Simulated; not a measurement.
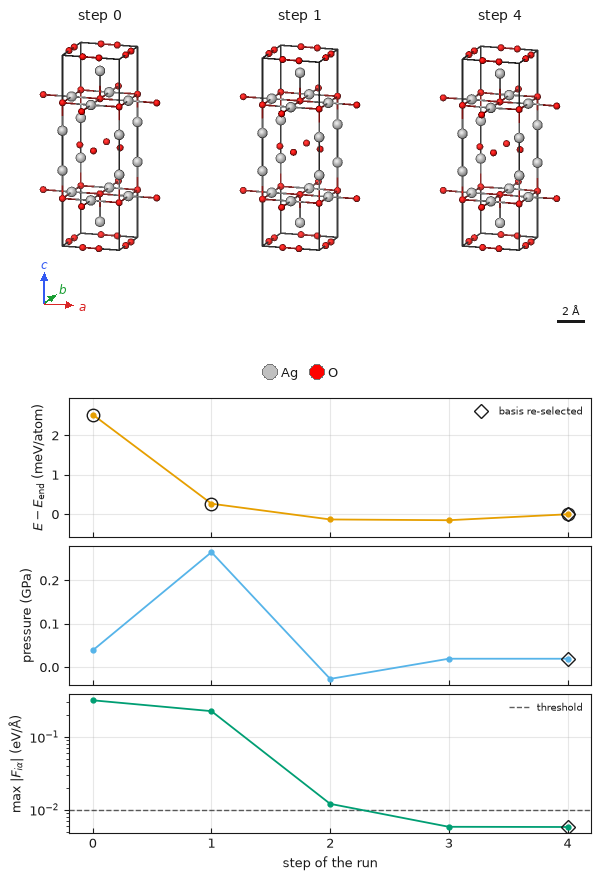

Frames of a relaxation of a crystal of Ag$_{2}$O$_{3}$ (built on the K2Ga3-139 type type), marked on the history of the run. A ball-and-stick model of the conventional cell (2 times the calculation's cell), seen slightly off an axis. Lengths and directions refer to the drawn axes.

Theory: DFT, r2SCAN+rVV10, plane waves, PAW. Set-up: plane-wave cutoff 500 eV; k-point mesh 8 × 8 × 8; occupations fermi dirac; smearing width 0.03 eV; no spin polarisation; cell and atoms relaxed; force threshold 0.01 eV/Å; at most 120 steps.

What happens along the run?

Over 3 accepted moves (4 points after the start) the energy falls by 2.5 meV per atom. The largest force component goes from 0.32 to 0.0058 eV/Å. The pressure goes from 0.04 to 0.02 GPa. The SCF was repeated once at an unchanged geometry on a basis and grid sized afresh for the cell, which shifted the energy by 0.2 meV per atom at most. The largest moves relative to the cell, 0.055 Å, are those of Ag atoms. Largest moves by element: Ag 0.055 Å, O 0.020 Å. Cell: a = b unchanged at 4.485 Å, c 14.731 → 14.432 Å (−2.0 %). Volume −2.1 %. Near-neighbour distances that change, for instance: Ag–O 2.157 → 2.189 Å, O–O 1.287 → 1.296 Å. The space group stays I4/mmm (No. 139). Energy changes below include the shifts from bases selected anew. From step 0 to 1: Ag atoms move most (0.05 Å), volume −1.5 %, energy −2.3 meV per atom. From step 1 to 4: O atoms move most (0.02 Å), volume −0.6 %, energy −0.3 meV per atom.

```json
{"step": "0", "E − E(0), meV/atom": "0.00", "largest force component, eV/Å": "0.3208", "pressure, GPa": "0.04", "volume, Å³/atom": "14.818", "note": ""}
{"step": "1", "E − E(0), meV/atom": "-2.26", "largest force component, eV/Å": "0.2276", "pressure, GPa": "0.27", "volume, Å³/atom": "14.600", "note": ""}
{"step": "2", "E − E(0), meV/atom": "-2.66", "largest force component, eV/Å": "0.0121", "pressure, GPa": "-0.03", "volume, Å³/atom": "14.527", "note": ""}
{"step": "3", "E − E(0), meV/atom": "-2.68", "largest force component, eV/Å": "0.0058", "pressure, GPa": "0.02", "volume, Å³/atom": "14.513", "note": ""}
{"step": "4", "E − E(0), meV/atom": "-2.53", "largest force component, eV/Å": "0.0058", "pressure, GPa": "0.02", "volume, Å³/atom": "14.513", "note": "same geometry, new basis"}
```

Run time: the r2SCAN+rVV10 relaxation behind this (10 atoms in its input) took 1.7 min on 4 threads of Arm Neoverse V1, with a peak memory of 1.4 GiB. The command was `dft run input.yaml --threads 4 --pin off --max-ram 4608MiB --backend cpu --events-out ev --progress --plain --runs-dir out`. The host was shared, so the time is rough. The program was a development build.
